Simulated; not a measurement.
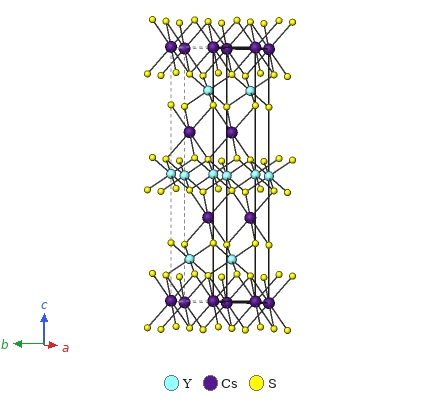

The structure; the drawing may span several cells.

Structure (in its standard cell), the end point of a relaxation with the program, DFT, PAW plane waves, lda; the starting structure was generated, so it need not be a known form of this composition:

```xyz
12
Lattice="3.9896 0.0000 0.0000 -1.9948 3.4551 0.0000 0.0000 0.0000 23.5285" Properties=species:S:1:pos:R:3 pbc="T T T"
Y     1.9948    1.1517   19.6071
Cs    0.0000    0.0000    0.0000
S     0.0000    2.3034   21.0593
S     0.0000    0.0000   18.1549
Y     0.0000    2.3034    3.9214
Cs    1.9948    1.1517    7.8428
S     0.0000    0.0000    5.3736
S     1.9948    1.1517    2.4692
Y     0.0000    0.0000   11.7643
Cs    0.0000    2.3034   15.6857
S     1.9948    1.1517   13.2165
S     0.0000    2.3034   10.3121
```

**Predict the [210] zone-axis pattern (200 kV, kinematic, B = 0.5 Å²).**

The spots form a rectangular net whose two shortest vectors correspond to d = 7.84 Å and 1.99 Å, 90.0° apart. They are 0 0 3 (weak) and 1 -2 0. The pattern has symmetry 2mm. The lattice centring (R) removes all reflections that break −h + k + l = 3n; reflections such as 2 -4 -3, 2 -4 3 are allowed by the space group alone, but for these atoms absent or too weak to see.

Strongest reflections with d > 0.80 Å, one of each family (|F|² from tabulated Gaussian fits of the electron scattering factors, times a small damping for the curvature of the Ewald sphere):

```csv
hkl,d (Å),I (strongest = 100)
1 -2 0,1.995,100
0 0 6,3.921,64
0 0 12,1.961,41
0 0 18,1.307,29
0 0 9,2.614,28
1 -2 12,1.398,18
```

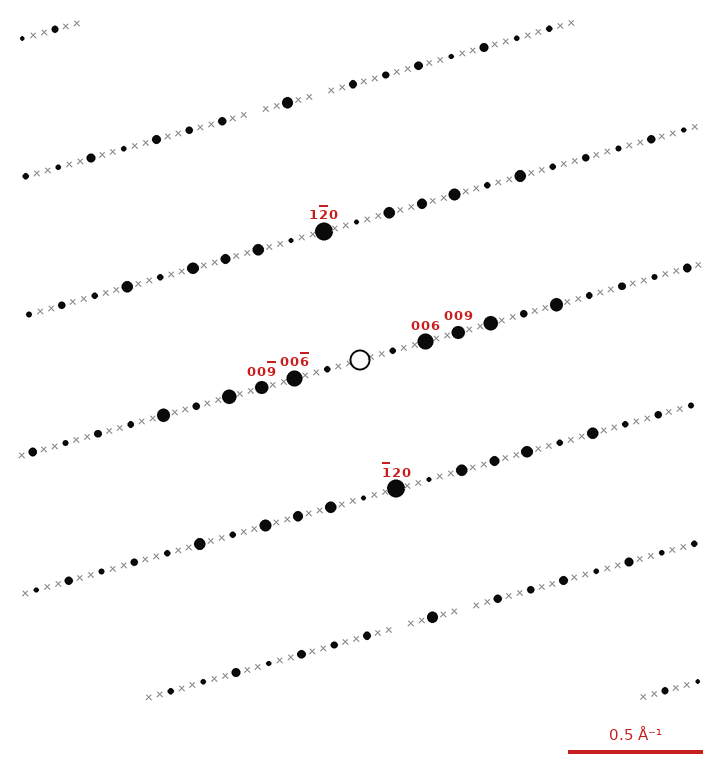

Calculated pattern, seen from the source side with [210] pointing towards the source; crosses mark the places of extinct reflections.

Run time: the run behind this (4 atoms in its input) took 47 s on 2 threads of AMD EPYC 7R43 (Zen 3), with a peak memory of 0.53 GiB. Launch command: `dft run input.yaml --threads 2 --pin off --max-ram 3584MiB --backend cpu --events-out ev --progress --plain --runs-dir out`. The host was shared, so the time is rough. The program was a development build.
